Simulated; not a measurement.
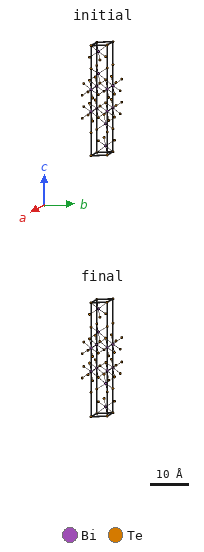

The structure of solid Bi2Te3 (built on the tetradymite host type) before (top) and after (bottom) a relaxation, at one scale.

The picture is a ball-and-stick view of the conventional cell (3 times the calculation's cell), seen slightly off an axis. Lengths and directions refer to the drawn axes.

Theory: DFT, r2SCAN+rVV10, plane waves, PAW. (plane-wave cutoff 500 eV; k-point mesh 6 × 6 × 6; occupations fermi dirac; smearing width 0.02 eV; no spin polarisation; cell and atoms relaxed; force threshold 0.005 eV/Å)

Q: Summarise the run.

A: Over 3 accepted moves (4 points after the start) the energy falls by 7.8 meV per atom. Largest force component: 0.23 eV/Å at the start, 0.004 eV/Å at the end. Pressure: 0.73 GPa at the start and 0.04 GPa at the end. At 1 point the geometry stayed and the basis and grid were re-selected for the new cell (energy shift of 0.2 meV per atom at most each time). The largest moves relative to the cell, 0.13 Å, are those of Te atoms. By element the largest moves are Te 0.13 Å, Bi 0.05 Å. Cell: a = b 4.386 → 4.392 Å (+0.1 %), c 30.299 → 31.353 Å (+3.5 %). Volume +3.8 %. Near-neighbour distances that change, for instance: Bi–Te 3.241 → 3.253 Å, Bi–Te 3.069 → 3.062 Å. The space group stays R-3m (No. 166).

Timing: the r2SCAN+rVV10 relaxation behind this (5 atoms in its input) took 91 s on 2 threads of AMD EPYC 7R13 (Zen 3), with a peak memory of 1.3 GiB. Launch command: `dft run input.yaml --threads 2 --pin off --max-ram 29491MiB --backend cpu --events-out ev --progress --plain --runs-dir out`. The machine was shared with other jobs. The program was a development build.
